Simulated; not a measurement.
## Geometry relaxation, with input and output: BaZrSe3 (part 3 of 3)

Continued. System: BaZrSe3 (Pnma, 20 atoms in the cell). Method: DFT PBEsol, scalar-relativistic, plane waves, PAW, no spin polarisation; cutoff 420 eV, 6×4×6 k-mesh, Gaussian smearing of 0.02 eV. The structure was built on a prototype by a generator; it need not be a known phase.

Geometry of the input (Å; fractional positions):
```
7.3874  0.0000  0.0000
0.0000  10.3979  0.0000
0.0000  0.0000  7.3140
Ba 0.0430  0.2500  0.0088
Ba 0.4570  0.7500  0.5088
Ba 0.5430  0.2500  0.4912
Ba 0.9570  0.7500  0.9912
Zr 0.0000  0.0000  0.5000
Zr 0.5000  0.0000  0.0000
Zr 0.5000  0.5000  0.0000
Zr 0.0000  0.5000  0.5000
Se 0.9942  0.2500  0.5609
Se 0.5058  0.7500  0.0609
Se 0.4942  0.2500  0.9391
Se 0.0058  0.7500  0.4391
Se 0.2133  0.9682  0.7866
Se 0.2867  0.0318  0.2866
Se 0.7133  0.5318  0.7134
Se 0.7867  0.4682  0.2134
Se 0.7867  0.0318  0.2134
Se 0.7133  0.9682  0.7134
Se 0.2867  0.4682  0.2866
Se 0.2133  0.5318  0.7866
```

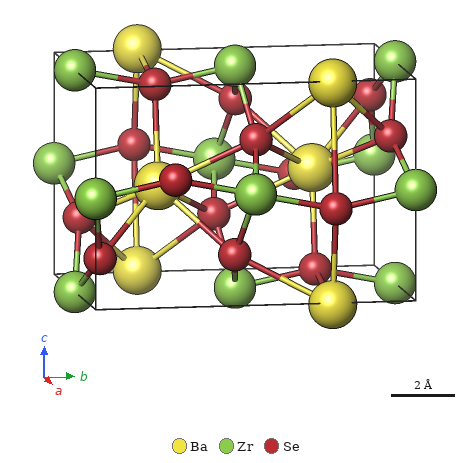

Fig. 1: The geometry at step 4 of the log (ball-and-stick view of the cell of the calculation, seen slightly off an axis).

The program's output, continued
```
  k-point 2: bands = ["-40.4786", "-40.4776", "-40.4773", "-40.4763", "-37.8511", "-37.8511", "-37.8491", "-37.8490", "-37.8355", "-37.8355", "-37.8353", "-37.8352", "-37.8318", "-37.8318", "-37.8317", "-37.8317", "-37.8312", "-37.8311", "-37.8310", "-37.8310", "-37.8305", "-37.8305", "-37.8291", "-37.8290", "-37.8200", "-37.8200", "-37.8199", "-37.8199", "-37.8198", "-37.8198", "-37.8196", "-37.8196", "-37.8191", "-37.8191", "-37.8191", "-37.8191", "-37.8173", "-37.8173", "-37.8173", "-37.8173",
      "-37.8070", "-37.8070", "-37.8070", "-37.8070", "-37.8068", "-37.8068", "-37.8064", "-37.8064", "-37.7945", "-37.7945", "-37.7945", "-37.7944", "-37.7944", "-37.7944", "-37.7944", "-37.7944", "-37.7933", "-37.7933", "-37.7933", "-37.7933", "-37.7932", "-37.7932", "-37.7932", "-37.7932", "-18.5615", "-18.5603", "-18.5522", "-18.5503", "-18.5493", "-18.5462", "-18.5446", "-18.5430", "-18.5305", "-18.5290", "-18.5252", "-18.5239", "-17.9910", "-17.9880", "-17.9856", "-17.9837",
      "-4.1698", "-4.1391", "-4.1274", "-3.8658", "-3.8209", "-3.7177", "-3.7032", "-3.6499", "-3.4975", "-3.4579", "-3.2942", "-3.2743", "-3.0806", "-3.0016", "-2.9713", "-2.8631", "-2.7483", "-2.6696", "-2.6046", "-2.5570", "-2.4875", "-2.4098", "-2.3380", "-2.2929", "4.3171", "4.6897", "4.8248", "5.2425", "5.3920", "5.4400", "5.4948", "5.4962", "5.5619", "5.6449", "5.6658", "5.8283", "5.8821", "6.0132", "6.0417", "6.1187",
      "6.1472", "6.1619", "6.5812", "6.6704", "7.0344", "7.0427", "7.2760", "7.3318", "7.3403", "7.3959", "7.5679", "7.6352", "7.6937", "7.8485", "8.0232", "8.0367", "8.1056", "8.2461", "8.3045", "8.3360", "9.9298", "9.9469", "10.0553", "10.2133", "10.6888", "10.6967", "10.7625", "10.9581", "11.0004", "11.0475", "11.3054", "11.4120", "12.0428", "12.1987", "12.2854", "12.3573", "12.3944", "12.5448", "12.9812", "13.0531",
      "13.2067", "13.2224", "13.3016", "13.3877", "13.5333", "13.5384", "13.5927", "13.7422"]
  k-point 47: bands = ["-40.4775", "-40.4775", "-40.4775", "-40.4775", "-37.8501", "-37.8501", "-37.8501", "-37.8501", "-37.8353", "-37.8353", "-37.8353", "-37.8353", "-37.8318", "-37.8318", "-37.8318", "-37.8318", "-37.8312", "-37.8312", "-37.8312", "-37.8312", "-37.8296", "-37.8296", "-37.8296", "-37.8296", "-37.8198", "-37.8198", "-37.8198", "-37.8198", "-37.8198", "-37.8198", "-37.8198", "-37.8198", "-37.8191", "-37.8191", "-37.8191", "-37.8191", "-37.8173", "-37.8173", "-37.8173", "-37.8173",
      "-37.8070", "-37.8070", "-37.8070", "-37.8070", "-37.8066", "-37.8066", "-37.8066", "-37.8066", "-37.7945", "-37.7945", "-37.7945", "-37.7945", "-37.7944", "-37.7944", "-37.7944", "-37.7944", "-37.7933", "-37.7933", "-37.7933", "-37.7933", "-37.7932", "-37.7932", "-37.7932", "-37.7932", "-18.5557", "-18.5557", "-18.5557", "-18.5557", "-18.5477", "-18.5477", "-18.5477", "-18.5477", "-18.5258", "-18.5258", "-18.5258", "-18.5258", "-17.9869", "-17.9869", "-17.9869", "-17.9869",
      "-4.1766", "-4.1766", "-4.1766", "-4.1766", "-3.6779", "-3.6779", "-3.6779", "-3.6779", "-3.2909", "-3.2909", "-3.2909", "-3.2909", "-3.0314", "-3.0314", "-3.0314", "-3.0314", "-2.6316", "-2.6316", "-2.6316", "-2.6316", "-2.3547", "-2.3547", "-2.3547", "-2.3547", "4.7435", "4.7435", "4.7435", "4.7435", "5.4046", "5.4046", "5.4046", "5.4046", "5.6482", "5.6482", "5.6482", "5.6482", "6.1703", "6.1703", "6.1703", "6.1703",
      "6.6478", "6.6478", "6.6478", "6.6478", "6.8305", "6.8305", "6.8305", "6.8305", "7.3479", "7.3479", "7.3479", "7.3479", "7.6669", "7.6669", "7.6669", "7.6669", "8.1626", "8.1626", "8.1626", "8.1626", "10.3924", "10.3924", "10.3924", "10.3924", "10.6137", "10.6137", "10.6137", "10.6137", "11.2129", "11.2129", "11.2129", "11.2129", "12.2927", "12.2927", "12.2927", "12.2927", "12.9786", "12.9786", "12.9786", "12.9786",
      "13.3259", "13.3259", "13.3259", "13.3259", "13.6098", "13.6098", "13.6098", "13.6098"]
--- Relaxed structure (6 steps of the walk, 6 accepted, 1 SCFs on fresh bases) ---
  F+E_penalty+E_count = -105088.76631711 eV   max|allowed force component| = 1.196e-3 eV/Å   (the final SCF, on the basis selected at the relaxed cell)
  cell:  # Å, volume = 548.8963 Å³
    - [7.450539708557275, 0.0, 0.0]
    - [0.0, 10.336887218326053, 0.0]
    - [0.0, 0.0, 7.127098486360627]
  atoms:
    - { symbol: Ba, position: [0.07314837353756085, 0.25, 0.020872158331107372] }
    - { symbol: Ba, position: [0.4268516264624391, 0.75, 0.5208721583311073] }
    - { symbol: Ba, position: [0.5731483735375607, 0.25, 0.4791278416688926] }
    - { symbol: Ba, position: [0.9268516264624392, 0.75, 0.9791278416688924] }
    - { symbol: Zr, position: [-1.4676295664771995e-19, -9.175915185406402e-20, 0.49999999999999994] }
    - { symbol: Zr, position: [0.49999999999999994, -9.175915185406409e-20, 2.3717864177917027e-19] }
    - { symbol: Zr, position: [0.49999999999999994, 0.5, 2.3717864177917027e-19] }
    - { symbol: Zr, position: [-1.4676295664772016e-19, 0.5, 0.49999999999999994] }
    - { symbol: Se, position: [0.9966921533755229, 0.25, 0.5737792994350568] }
    - { symbol: Se, position: [0.5033078466244771, 0.75, 0.07377929943505708] }
    - { symbol: Se, position: [0.49669215337552286, 0.25, 0.926220700564943] }
    - { symbol: Se, position: [0.0033078466244771537, 0.75, 0.4262207005649428] }
    - { symbol: Se, position: [0.19975972324251035, 0.9621186741128138, 0.8031148382515487] }
    - { symbol: Se, position: [0.3002402767574896, 0.037881325887186186, 0.30311483825154895] }
    - { symbol: Se, position: [0.6997597232425103, 0.5378813258871863, 0.6968851617484512] }
    - { symbol: Se, position: [0.8002402767574898, 0.4621186741128138, 0.19688516174845105] }
    - { symbol: Se, position: [0.8002402767574898, 0.037881325887186186, 0.19688516174845105] }
    - { symbol: Se, position: [0.6997597232425103, 0.9621186741128138, 0.6968851617484512] }
    - { symbol: Se, position: [0.3002402767574896, 0.4621186741128138, 0.30311483825154895] }
    - { symbol: Se, position: [0.19975972324251035, 0.5378813258871863, 0.8031148382515487] }
```

Trajectory as extended XYZ (Å, eV, eV/Å), 7 frames, from step=1 to step=7
```
20
Lattice="7.3874 0.0000 0.0000 0.0000 10.3979 0.0000 0.0000 0.0000 7.3140" Properties=species:S:1:pos:R:3:forces:R:3 step=1 energy=-105088.53202 pressure_GPa=-0.95
Ba    0.3179    2.5995    0.0640    0.1369   0.0000   0.0273
Ba    3.3759    7.7984    3.7210   -0.1369   0.0000   0.0273
Ba    4.0116    2.5995    3.5930    0.1369   0.0000  -0.0273
Ba    7.0696    7.7984    7.2500   -0.1369   0.0000  -0.0273
Zr    0.0000    0.0000    3.6570    0.0000   0.0000   0.0000
Zr    3.6937    0.0000    0.0000    0.0000   0.0000   0.0000
Zr    3.6937    5.1989    0.0000    0.0000   0.0000   0.0000
Zr    0.0000    5.1989    3.6570    0.0000   0.0000   0.0000
Se    7.3443    2.5995    4.1024   -0.0214   0.0000   0.1242
Se    3.7369    7.7984    0.4454    0.0214   0.0000   0.1242
Se    3.6506    2.5995    6.8686   -0.0214   0.0000  -0.1242
Se    0.0432    7.7984    3.2116    0.0214   0.0000  -0.1242
Se    1.5754   10.0670    5.7533   -0.0709  -0.1007   0.0748
Se    2.1183    0.3309    2.0963    0.0709   0.1007   0.0748
Se    5.2691    5.5298    5.2177   -0.0709   0.1007  -0.0748
Se    5.8120    4.8681    1.5607    0.0709  -0.1007  -0.0748
Se    5.8120    0.3309    1.5607    0.0709   0.1007  -0.0748
Se    5.2691   10.0670    5.2177   -0.0709  -0.1007  -0.0748
Se    2.1183    4.8681    2.0963    0.0709  -0.1007   0.0748
Se    1.5754    5.5298    5.7533   -0.0709   0.1007   0.0748
20
Lattice="7.3146 0.0000 0.0000 0.0000 10.3213 0.0000 0.0000 0.0000 7.2460" Properties=species:S:1:pos:R:3:forces:R:3 step=2 energy=-105088.70250 pressure_GPa=0.39
Ba    0.4303    2.5803    0.0911    0.0953   0.0000   0.0134
Ba    3.2270    7.7410    3.7141   -0.0953   0.0000   0.0134
Ba    4.0876    2.5803    3.5319    0.0953   0.0000  -0.0134
Ba    6.8843    7.7410    7.1549   -0.0953   0.0000  -0.0134
Zr    0.0000    0.0000    3.6230    0.0000   0.0000   0.0000
Zr    3.6573    0.0000    0.0000    0.0000   0.0000   0.0000
Zr    3.6573    5.1607    0.0000    0.0000   0.0000   0.0000
Zr    0.0000    5.1607    3.6230    0.0000   0.0000   0.0000
Se    7.3341    2.5803    4.1373   -0.1106   0.0000   0.0361
Se    3.6378    7.7410    0.5143    0.1106   0.0000   0.0361
Se    3.6768    2.5803    6.7318   -0.1106   0.0000  -0.0361
Se   -0.0195    7.7410    3.1087    0.1106   0.0000  -0.0361
Se    1.5005    9.9374    5.7598   -0.0427  -0.0169   0.0160
Se    2.1568    0.3840    2.1368    0.0427   0.0169   0.0160
Se    5.1578    5.5446    5.1092   -0.0427   0.0169  -0.0160
Se    5.8141    4.7767    1.4862    0.0427  -0.0169  -0.0160
Se    5.8141    0.3840    1.4862    0.0427   0.0169  -0.0160
Se    5.1578    9.9374    5.1092   -0.0427  -0.0169  -0.0160
Se    2.1568    4.7767    2.1368    0.0427  -0.0169   0.0160
Se    1.5005    5.5446    5.7598   -0.0427   0.0169   0.0160
20
Lattice="7.3851 0.0000 0.0000 0.0000 10.3188 0.0000 0.0000 0.0000 7.1915" Properties=species:S:1:pos:R:3:forces:R:3 step=3 energy=-105088.75371 pressure_GPa=0.12
Ba    0.5027    2.5797    0.1294    0.0522   0.0000   0.0111
Ba    3.1898    7.7391    3.7251   -0.0522   0.0000   0.0111
Ba    4.1952    2.5797    3.4663    0.0522   0.0000  -0.0111
Ba    6.8824    7.7391    7.0620   -0.0522   0.0000  -0.0111
Zr    0.0000    0.0000    3.5957    0.0000   0.0000   0.0000
Zr    3.6925    0.0000    0.0000    0.0000   0.0000   0.0000
Zr    3.6925    5.1594    0.0000    0.0000   0.0000   0.0000
Zr    0.0000    5.1594    3.5957    0.0000   0.0000   0.0000
Se    7.3691    2.5797    4.1525   -0.0310   0.0000  -0.0680
Se    3.7085    7.7391    0.5567    0.0310   0.0000  -0.0680
Se    3.6766    2.5797    6.6347   -0.0310   0.0000   0.0680
Se    0.0160    7.7391    3.0390    0.0310   0.0000   0.0680
Se    1.4849    9.9208    5.7533    0.0125  -0.0008   0.0003
Se    2.2076    0.3979    2.1576   -0.0125   0.0008   0.0003
Se    5.1775    5.5573    5.0339    0.0125   0.0008  -0.0003
Se    5.9001    4.7615    1.4381   -0.0125  -0.0008  -0.0003
Se    5.9001    0.3979    1.4381   -0.0125   0.0008  -0.0003
Se    5.1775    9.9208    5.0339    0.0125  -0.0008  -0.0003
Se    2.2076    4.7615    2.1576   -0.0125  -0.0008   0.0003
Se    1.4849    5.5573    5.7533    0.0125   0.0008   0.0003
20
Lattice="7.4534 0.0000 0.0000 0.0000 10.3385 0.0000 0.0000 0.0000 7.1297" Properties=species:S:1:pos:R:3:forces:R:3 step=4 energy=-105088.76284 pressure_GPa=-0.06
Ba    0.5521    2.5846    0.1345   -0.0280   0.0000   0.0268
Ba    3.1746    7.7539    3.6993    0.0280   0.0000   0.0268
Ba    4.2788    2.5846    3.4304   -0.0280   0.0000  -0.0268
Ba    6.9013    7.7539    6.9953    0.0280   0.0000  -0.0268
Zr    0.0000    0.0000    3.5649    0.0000   0.0000   0.0000
Zr    3.7267    0.0000    0.0000    0.0000   0.0000   0.0000
Zr    3.7267    5.1693    0.0000    0.0000   0.0000   0.0000
Zr    0.0000    5.1693    3.5649    0.0000   0.0000   0.0000
Se    7.4228    2.5846    4.0934    0.0250   0.0000   0.0147
Se    3.7573    7.7539    0.5286   -0.0250   0.0000   0.0147
Se    3.6961    2.5846    6.6012    0.0250   0.0000  -0.0147
Se    0.0306    7.7539    3.0363   -0.0250   0.0000  -0.0147
Se    1.4918    9.9278    5.7226    0.0019   0.0400   0.0032
Se    2.2350    0.4107    2.1577   -0.0019  -0.0400   0.0032
Se    5.2185    5.5800    4.9720    0.0019  -0.0400  -0.0032
Se    5.9617    4.7585    1.4071   -0.0019   0.0400  -0.0032
Se    5.9617    0.4107    1.4071   -0.0019  -0.0400  -0.0032
Se    5.2185    9.9278    4.9720    0.0019   0.0400  -0.0032
Se    2.2350    4.7585    2.1577   -0.0019   0.0400   0.0032
Se    1.4918    5.5800    5.7226    0.0019  -0.0400   0.0032
20
Lattice="7.4509 0.0000 0.0000 0.0000 10.3359 0.0000 0.0000 0.0000 7.1288" Properties=species:S:1:pos:R:3:forces:R:3 step=5 energy=-105088.76721 pressure_GPa=-0.01
Ba    0.5463    2.5840    0.1479   -0.0021   0.0000   0.0001
Ba    3.1792    7.7519    3.7123    0.0021   0.0000   0.0001
Ba    4.2717    2.5840    3.4166   -0.0021   0.0000  -0.0001
Ba    6.9047    7.7519    6.9810    0.0021   0.0000  -0.0001
Zr    0.0000    0.0000    3.5644    0.0000   0.0000   0.0000
Zr    3.7255    0.0000    0.0000    0.0000   0.0000   0.0000
Zr    3.7255    5.1679    0.0000    0.0000   0.0000   0.0000
Zr    0.0000    5.1679    3.5644    0.0000   0.0000   0.0000
Se    7.4268    2.5840    4.0873    0.0009   0.0000   0.0047
Se    3.7496    7.7519    0.5229   -0.0009   0.0000   0.0047
Se    3.7013    2.5840    6.6059    0.0009   0.0000  -0.0047
Se    0.0241    7.7519    3.0415   -0.0009   0.0000  -0.0047
Se    1.4863    9.9464    5.7278   -0.0001  -0.0021  -0.0052
Se    2.2391    0.3895    2.1634    0.0001   0.0021  -0.0052
Se    5.2118    5.5574    4.9654   -0.0001   0.0021   0.0052
Se    5.9646    4.7784    1.4010    0.0001  -0.0021   0.0052
Se    5.9646    0.3895    1.4010    0.0001   0.0021   0.0052
Se    5.2118    9.9464    4.9654   -0.0001  -0.0021   0.0052
Se    2.2391    4.7784    2.1634    0.0001  -0.0021  -0.0052
Se    1.4863    5.5574    5.7278   -0.0001   0.0021  -0.0052
20
Lattice="7.4505 0.0000 0.0000 0.0000 10.3369 0.0000 0.0000 0.0000 7.1271" Properties=species:S:1:pos:R:3:forces:R:3 step=6 energy=-105088.76732 pressure_GPa=0.00
Ba    0.5450    2.5842    0.1488    0.0006   0.0000  -0.0012
Ba    3.1803    7.7527    3.7123   -0.0006   0.0000  -0.0012
Ba    4.2703    2.5842    3.4148    0.0006   0.0000   0.0012
Ba    6.9055    7.7527    6.9783   -0.0006   0.0000   0.0012
Zr    0.0000    0.0000    3.5635    0.0000   0.0000   0.0000
Zr    3.7253    0.0000    0.0000    0.0000   0.0000   0.0000
Zr    3.7253    5.1684    0.0000    0.0000   0.0000   0.0000
Zr    0.0000    5.1684    3.5635    0.0000   0.0000   0.0000
Se    7.4259    2.5842    4.0894   -0.0005   0.0000  -0.0010
Se    3.7499    7.7527    0.5258    0.0005   0.0000  -0.0010
Se    3.7006    2.5842    6.6013   -0.0005   0.0000   0.0010
Se    0.0246    7.7527    3.0377    0.0005   0.0000   0.0010
Se    1.4883    9.9453    5.7239   -0.0007   0.0000   0.0008
Se    2.2370    0.3916    2.1603    0.0007   0.0000   0.0008
Se    5.2136    5.5600    4.9668   -0.0007   0.0000  -0.0008
Se    5.9622    4.7769    1.4032    0.0007   0.0000  -0.0008
Se    5.9622    0.3916    1.4032    0.0007   0.0000  -0.0008
Se    5.2136    9.9453    4.9668   -0.0007   0.0000  -0.0008
Se    2.2370    4.7769    2.1603    0.0007   0.0000   0.0008
Se    1.4883    5.5600    5.7239   -0.0007   0.0000   0.0008
20
Lattice="7.4505 0.0000 0.0000 0.0000 10.3369 0.0000 0.0000 0.0000 7.1271" Properties=species:S:1:pos:R:3:forces:R:3 step=7 energy=-105088.76632 pressure_GPa=0.00
Ba    0.5450    2.5842    0.1488    0.0006   0.0000  -0.0012
Ba    3.1803    7.7527    3.7123   -0.0006   0.0000  -0.0012
Ba    4.2703    2.5842    3.4148    0.0006   0.0000   0.0012
Ba    6.9055    7.7527    6.9783   -0.0006   0.0000   0.0012
Zr    0.0000    0.0000    3.5635    0.0000   0.0000   0.0000
Zr    3.7253    0.0000    0.0000    0.0000   0.0000   0.0000
Zr    3.7253    5.1684    0.0000    0.0000   0.0000   0.0000
Zr    0.0000    5.1684    3.5635    0.0000   0.0000   0.0000
Se    7.4259    2.5842    4.0894   -0.0005   0.0000  -0.0010
Se    3.7499    7.7527    0.5258    0.0005   0.0000  -0.0010
Se    3.7006    2.5842    6.6013   -0.0005   0.0000   0.0010
Se    0.0246    7.7527    3.0377    0.0005   0.0000   0.0010
Se    1.4883    9.9453    5.7239   -0.0007   0.0000   0.0008
Se    2.2370    0.3916    2.1603    0.0007   0.0000   0.0008
Se    5.2136    5.5600    4.9668   -0.0007   0.0000  -0.0008
Se    5.9622    4.7769    1.4032    0.0007   0.0000  -0.0008
Se    5.9622    0.3916    1.4032    0.0007   0.0000  -0.0008
Se    5.2136    9.9453    4.9668   -0.0007   0.0000  -0.0008
Se    2.2370    4.7769    2.1603    0.0007   0.0000   0.0008
Se    1.4883    5.5600    5.7239   -0.0007   0.0000   0.0008
```

Summary

| quantity | value |
| --- | --- |
| outcome | converged |
| space group (tolerance 0.01 Å) | Pnma (62) |
| electrons treated | 280 |
| free energy | −105088.7663 eV |
| Fermi energy | 8.986 eV |
| gap on the k-point mesh | 0.59 eV |
| pressure | 0.00 GPa |
| final volume | 548.90 Å³ |
| largest force (length of the vector) at the end | 0.001 eV/Å |
| final cell | a = 7.451 Å, b = 10.337 Å, c = 7.127 Å, α = 90.00°, β = 90.00°, γ = 90.00° |
| hardware | 8 threads of Arm Neoverse V1, 24 GiB of memory available, shared host |
| wall time | 9.1 min (CPU time 72 min) |
| peak memory | 5.8 GiB |
